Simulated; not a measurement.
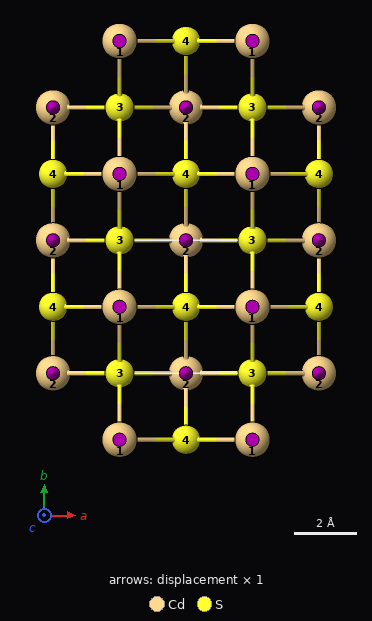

This is a relaxation of a crystal of CdS (built on the litharge_129 type) (coarse preliminary run). The starting structure is drawn; purple arrows show the displacements (the part carried along by the change of the cell is left out), at their true length.

A ball-and-stick model of the cell of the calculation, repeated 1 × 2 × 1 with one cell outlined, seen along the c axis.

Case: litharge type (P4/nmm, No. 129).

Level of theory: DFT PBE, scalar-relativistic, plane waves, PAW.

Input file:
```yaml
crystal:
  lattice:
    - [4.353461598, 0.0, 0.0]
    - [0.0, 4.353461598, 0.0]
    - [0.0, 0.0, 5.5009772909]
  atoms:
    - { symbol: Cd, position: [0.0, 0.5, 0.2351] }
    - { symbol: Cd, position: [0.5, 0.0, 0.7649] }
    - { symbol: S, position: [0.0, 0.0, 0.0] }
    - { symbol: S, position: [0.5, 0.5, 0.0] }
basis:
  ecutwfc: 420
kpoints:
  mp_grid: { grid: [4, 4, 4] }
hamiltonian:
  xc: pbe
scf:
  occupations: { method: gaussian, width: 0.1 }
  lower_state_search: "off"
output:
  forces: true
  stress: true
  eigenvalues: true
relax:
  adjacent_minimum: "off"
  f_tol: 0.04
  max_steps: 70
  cell: { stress_tol: 0.4 }
```

Launched with:
```bash
dft run input.yaml --threads 1 --pin off --max-ram 2560MiB --backend cpu --events-out ev --progress --plain --runs-dir out
```

Q: Which element moves most?

A: Cadmium: up to 1.02 Å, against 0.00 Å for sulfur.

Q: What did the optimiser do to the structure, and how much energy did it gain?

A: The energy falls by 2.138 eV per cell of the calculation in 11 accepted moves (13 points after the start). The largest force component goes from 0.56 to 0.0031 eV/Å. Pressure: 8.93 GPa at the start and −0.12 GPa at the end. At 2 points the geometry stayed and the basis and grid were re-selected for the new cell (energy shift of 61.8 meV per cell of the calculation at most each time). The largest moves relative to the cell, 1.02 Å, are those of Cd1 and Cd2. Cd1 goes along −c. S stays in place. Cell: a = b 4.353 → 5.177 Å (+18.9 %), c 5.501 → 5.444 Å (−1.0 %). Volume +39.9 %. Some distances before and after: Cd1–S3 2.532 → 2.602 Å. Bond angles that change, for instance: S3–Cd1–S3 118.6° → 168.4°, Cd1–S3–Cd1 118.6° → 168.4°, S3–Cd1–S4 74.9° → 89.4°. The space group stays P4/nmm (No. 129). The run took 30 s on 1 thread of Intel(R) Xeon(R) 6975P-C (Granite Rapids), on a shared host, peak memory 0.45 GiB.
